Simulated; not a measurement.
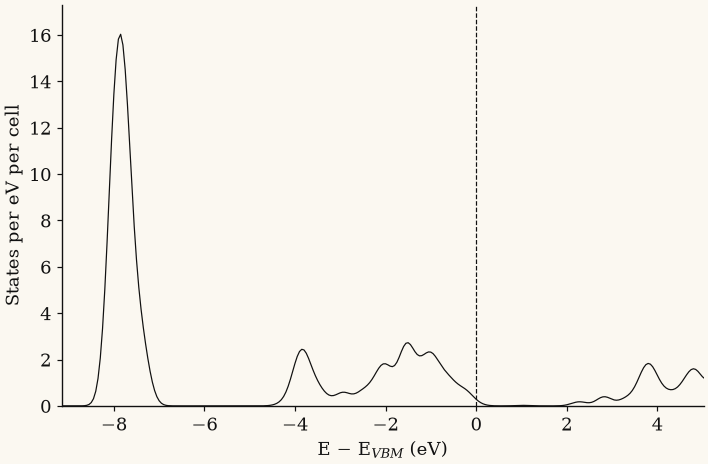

Density of states of CdSe, space group F-43m (No. 216), 2 atoms in the cell, zincblende type. Method: DFT, r2SCAN, plane waves, PAW, no spin polarisation, 6×6×6 k mesh, 500 eV cutoff. Energies are counted from the top of the valence band. The curve is built from the levels of the k mesh with Gaussians 0.4 eV wide, which also blur the band edges.

There is a gap; over the k points computed it is 1.04 eV (direct among those points). The upper group of valence states starts about 4.3 eV under the valence-band top, with a gap beneath it; it holds about 6 electrons a cell. Within the window shown, the tallest peak of the filled states lies 7.8 eV under the valence-band top, at about 16 states per eV and cell.

Run time: the r2SCAN single point behind this (2 atoms in its input) took 12 s of wall time on 4 threads (processor not recorded). The program was a development build.
